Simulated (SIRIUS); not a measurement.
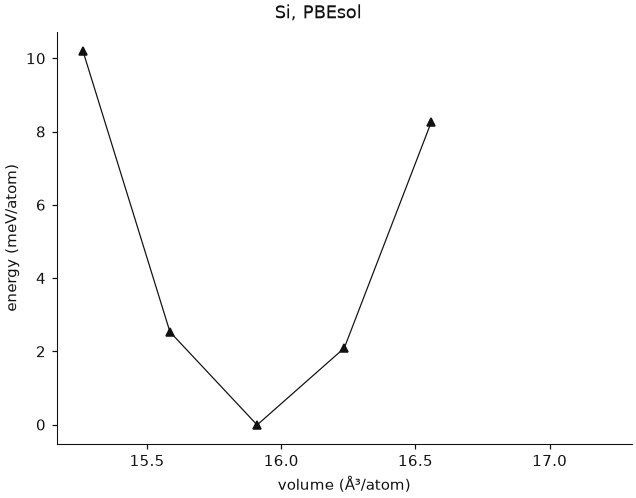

The picture above shows the energy against volume for Si, space group Pm-3m (No. 221).

Cell as given: a = 2.532 Å, b = 2.532 Å, c = 2.532 Å, α = 90.00°, β = 90.00°, γ = 90.00°; 1 atom.

Method: all-electron LAPW DFT, no spin polarisation; energies at scaled volumes of the given cell, shape and fractions fixed, counted from the fit's minimum, third-order Birch-Murnaghan fit (SIRIUS 7.12.0). Level: PBEsol.

- k mesh: 10×10×10
- occupations: Fermi–Dirac
- smearing width: 0.05 eV
- potentials: all electron FP LAPW
- program settings: basis apw+lo standard, gk cutoff 3.41 1/bohr, pw cutoff 20 1/bohr

The points at volume 16.88 Å³/atom and 17.21 Å³/atom are left out of the plot. What values does the calculation give there?

```json
{"volume (Å³/atom)": "16.88", "energy (meV/atom)": "18.13"}
{"volume (Å³/atom)": "17.21", "energy (meV/atom)": "31.32"}
```

Time and hardware: the PBEsol equation of state behind this needed 80 s (wall time) on one thread of Arm Neoverse V1. The host was shared with other jobs, which can slow a run.
